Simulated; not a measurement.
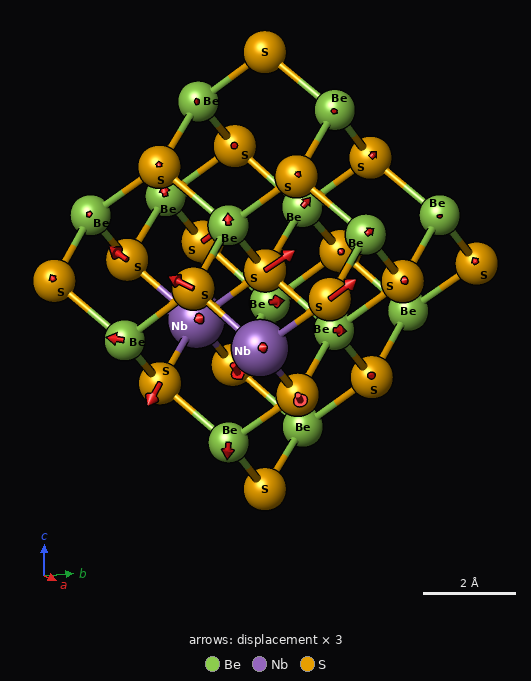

A relaxation of a defect cell of composition Be₃₀Nb₂S₃₂. The starting structure is drawn; red arrows show the displacements, 3 times their true length.

A ball-and-stick model of the atoms within 5.0 Å of the atom that moves most (axes of the cell of the calculation (origin shifted)), seen slightly off an axis.

Computed with DFT, PBEsol, PAW, plane waves. Set-up: plane-wave cutoff 420 eV; k-point mesh 1 × 1 × 1; mesh shifted by (0.25, 0.25, 0.25); no spin polarisation; atoms relaxed in a fixed cell; force threshold 0.03 eV/Å; at most 80 steps.

Question: What did the optimiser do to the structure, and how much energy did it gain?

Answer: The energy falls by 5.672 eV per cell of the calculation in 5 geometry steps. The largest force component goes from 4.4 to 0.018 eV/Å. The largest move is that of an S atom, 0.31 Å along [1 1 1]. Largest moves by element: S 0.31 Å, Be 0.15 Å, Nb 0.10 Å. The cell doesn't change. Among the contacts that change: Nb–S 2.056 → 2.346 Å, Nb–S 2.080 → 2.346 Å, Nb–S 2.102 → 2.339 Å, Nb–S 2.119 → 2.332 Å. Bond angles that change, for instance: Be–S–Be 109.4° → 119.1°, S–Be–S 109.6° → 101.4°, Be–S–Nb 109.9° → 102.1°.

Timing: the PBEsol relaxation behind this (64 atoms in its input) took 38 s of wall time on 7 threads of Arm Neoverse V2. Launch command: `dft run in.yaml --threads 7 --pin off --max-ram 13300MiB --runs-dir r --events-out ev --progress --plain`. The host was shared, so the time is rough. The program was a development build.
